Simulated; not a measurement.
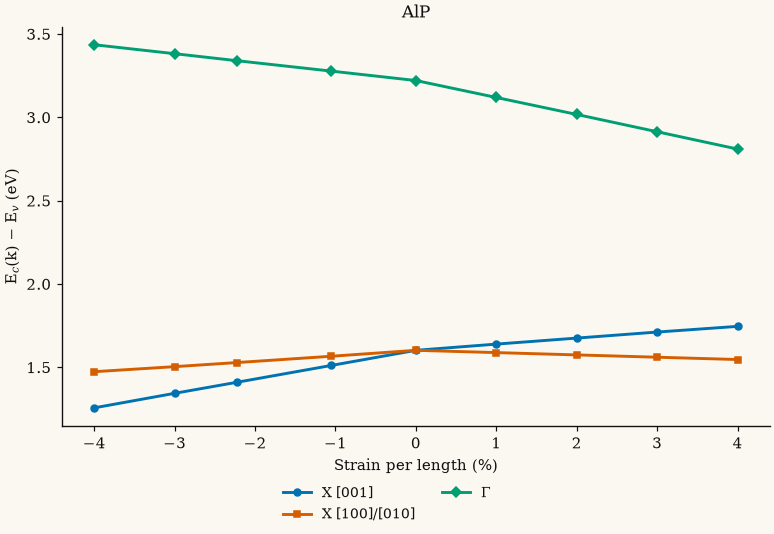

Lowest conduction level at each named k point, counted from the valence-band top at Γ.

System: zincblende AlP, space group F-43m, 2 atoms in the primitive cell, relaxed with r2SCAN; unstrained, cubic a = 5.479 Å. The cell is strained along z with the other two lengths held; symmetry fixes the atoms. Points keep the names of the unstrained cell; those that the strain makes unlike carry their directions on the cubic axes x, y, z. Method: PBE, built-in PAW set, no spin polarisation, no spin-orbit coupling, 8×8×8 k mesh, 420 eV cutoff, Fermi-Dirac smearing of 0.02 eV.

### How does the strain split the X points of the conduction band?

Unstrained, the X points are equivalent. At −4 % the lowest conduction level is 1.26 eV at X [001] and 1.47 eV at X [100]/[010] above the valence top, a splitting of 0.22 eV, or 54 meV for each 1 % of strain on average.

The values:
| strain | X [001] (eV) | X [100]/[010] (eV) | Γ (eV) |
| --- | --- | --- | --- |
| −4 % | 1.26 | 1.47 | 3.44 |
| −3 % | 1.34 | 1.50 | 3.38 |
| −2.22 % | 1.41 | 1.53 | 3.34 |
| −1.05 % | 1.51 | 1.57 | 3.28 |
| 0 % | 1.60 | 1.60 | 3.22 |
| +1 % | 1.64 | 1.59 | 3.12 |
| +2 % | 1.68 | 1.57 | 3.02 |
| +3 % | 1.71 | 1.56 | 2.91 |
| +4 % | 1.75 | 1.55 | 2.81 |

The strain splits the threefold valence top at Γ, and levels count from its highest part. LDA, GGA and most meta-GGA functionals understate gaps.

Run times: 9 timed runs behind this (PBE single point; inputs of 2 atoms) needed 0.72 to 2 s of wall time each (median 1.1 s), on 2 to 4 threads of AMD EPYC (Zen 3) or AMD EPYC 7R13 (Zen 3), where recorded. Launch command of the longest: `dft run input.yaml --threads 4 --pin off --max-ram 4608MiB --backend cpu --events-out ev --progress --plain --runs-dir out`. Some hosts were shared, and the program was a development build.
